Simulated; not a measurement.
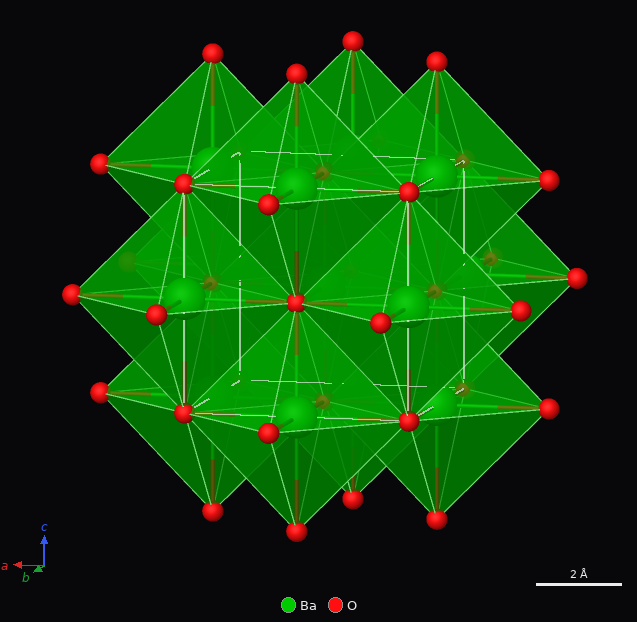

This polyhedral model is shown from a general direction. The parallelepiped is the conventional unit cell. Some atoms of the next cells are drawn as well.

BaO, space group Fm-3m (No. 225), a = 5.49 Å, b = 5.49 Å, c = 5.49 Å, α = 90.00°, β = 90.00°, γ = 90.00°.

Level of theory: DFT PBEsol, scalar-relativistic, plane waves, PAW. Settings were wavefunction cutoff 420 eV, k-points about 0.20 Å⁻¹ apart, Gaussian smearing of 0.05 eV, no spin polarisation.

> Is the electronic structure metallic or gapped?

A semiconductor at this level, with a gap of 1.84 eV on the k-mesh (the true edges may lie between mesh points, so the gap can be somewhat smaller).

> What is the pressure at this volume?

The computed pressure is 0.0 GPa, close to zero.

It derives from a structure type known for this compound. Earlier steps of the study, as a rule a relaxation of our own, may have changed the cell and positions, so they can lie some per cent off the listed ones. It was the input of a calculation with the program.

The PBEsol single point behind this (2 atoms in its input) took 5.1 s (wall time) on 4 threads of Arm Neoverse V1, with a peak memory of 0.64 GiB. The command was `dft run input.yaml --threads 4 --pin off --max-ram 8192MiB --backend cpu --events-out ev --progress --plain --runs-dir out`. The host was shared, and the program was a development build.
